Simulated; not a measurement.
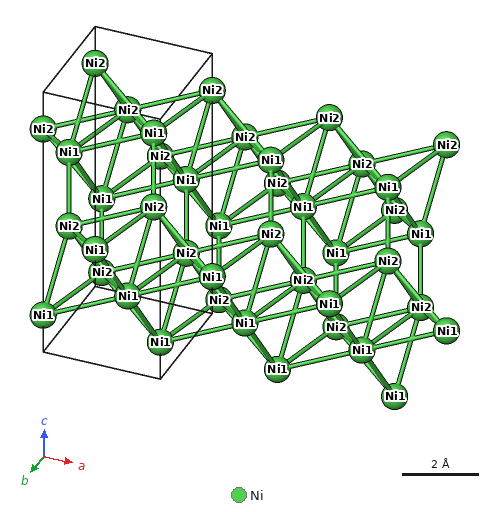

Starting structure of crystalline Ni (built on the alpha-gallium_64 type) (coarse preliminary run). Style: ball-and-stick. Shown: the conventional cell (4 times the calculation's cell), repeated 3 × 1 × 1 with one cell outlined, from a free direction. Lengths and directions refer to the drawn axes.

Case: alpha-gallium type (Cmce, No. 64).

Method: DFT PBE, scalar-relativistic, plane waves, PAW.

Input file:
```yaml
crystal:
  lattice:
    - [0.0, 1.7428518974, 4.0810169443]
    - [1.6828422056, 0.0, 4.0810169443]
    - [1.6828422056, 1.7428518974, 0.0]
  atoms:
    - { symbol: Ni, position: [0.1418718477, 0.1418718477, 0.8581281523], spin: 0.82 }
    - { symbol: Ni, position: [0.8581281523, 0.8581281523, 0.1418718477], spin: 0.82 }
basis:
  ecutwfc: 420
kpoints:
  mp_grid: { grid: [8, 8, 8] }
hamiltonian:
  xc: pbe
scf:
  occupations: { method: gaussian, width: 0.1 }
  lower_state_search: "off"
output:
  forces: true
  stress: true
  eigenvalues: true
  populations: true
magnetization:
  spin_polarized: true
relax:
  adjacent_minimum: "off"
  f_tol: 0.04
  max_steps: 70
  cell: { stress_tol: 0.4 }
```

Q: Predict the outcome.

A: No atom moves by more than 0.005 Å relative to the cell. The volume changes by +0.1 %, with a 3.366 → 3.406 Å (+1.2 %), b 3.486 → 3.454 Å (−0.9 %), c 8.162 → 8.148 Å (−0.2 %). Some distances before and after: Ni1–Ni2 2.439 → 2.454 Å, Ni1–Ni2 (another image) 2.481 → 2.471 Å, Ni1–Ni2 (another image) 2.316 → 2.306 Å. The space group, which depends on the tolerance, stays Fmmm (No. 69). After 2 accepted moves (3 points after the start) the energy has fallen by 0.5 meV per atom. The largest force component goes from 0.052 to 0.02 eV/Å. Pressure: 0.25 GPa at the start and −0.01 GPa at the end. The SCF was repeated once at an unchanged geometry on a basis and grid sized afresh for the cell, which shifted the energy by less than 0.05 meV per atom at most. The run took of the order of 13 core-seconds on a shared host.

The structure at the end:

```
Ni
1.0
     0.00000    1.72696    4.07379
     1.70324    0.00000    4.07379
     1.70324    1.72696    0.00000
Ni
2
Direct
  0.14154 0.14154 0.85846
  0.85846 0.85846 0.14154
```

The end point in the same view:

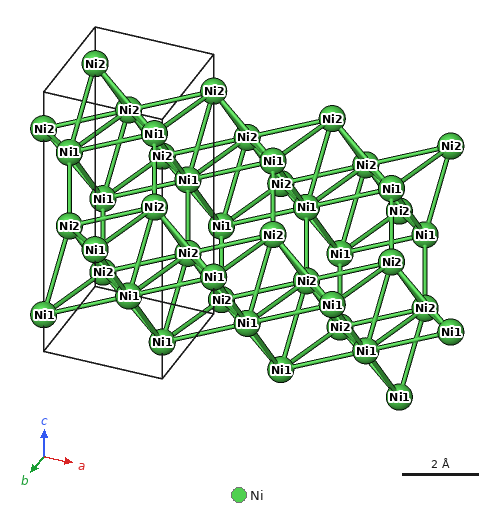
